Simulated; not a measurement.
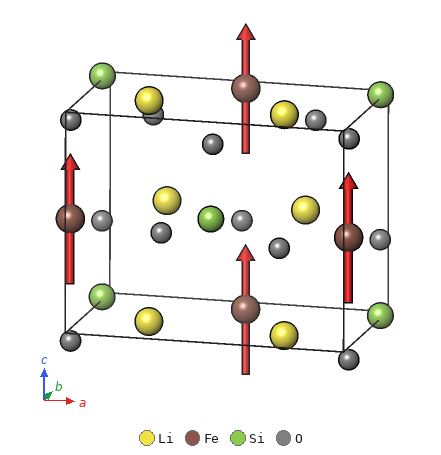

Drawn in the spheres-only manner and seen slightly off an axis. The wireframe shows the simulation cell. Arrows are the site magnetic moments above 0.25 μB (those induced on non-metal atoms are left out); longer means larger, and red and blue are up and down (without spin-orbit coupling the axis itself is arbitrary).

This is the lowest state found for Li$_{2}$FeSiO$_{4}$. The calculation used DFT, PAW plane waves, PBE, with a basis cut at 420 eV, k-grid 3×3×4, Fermi-Dirac smearing of 0.1 eV, collinear spins.

**Classify the order and state the moments.**

Ferromagnetic (within this cell). Site moments: 2 Fe +3.1 to +3.2 μB. The net spin moment of the whole cell is 8.0 μB, including what lies between the atoms and on sites without an arrow.

The structure is a known structure type with the cell strained and the atoms shaken on purpose; no relaxation was done. A calculation with the program used it as input.

At this level of theory the cell isn't at rest (stretched, at -5 GPa and force components up to 2.3 eV/Å), so its distances can differ from those at equilibrium, the more so the softer the solid, and its magnetic state may change on relaxation.

The run behind this (16 atoms in its input) took 2.4 min of wall time on 2 threads (processor not recorded). The program was a development build.
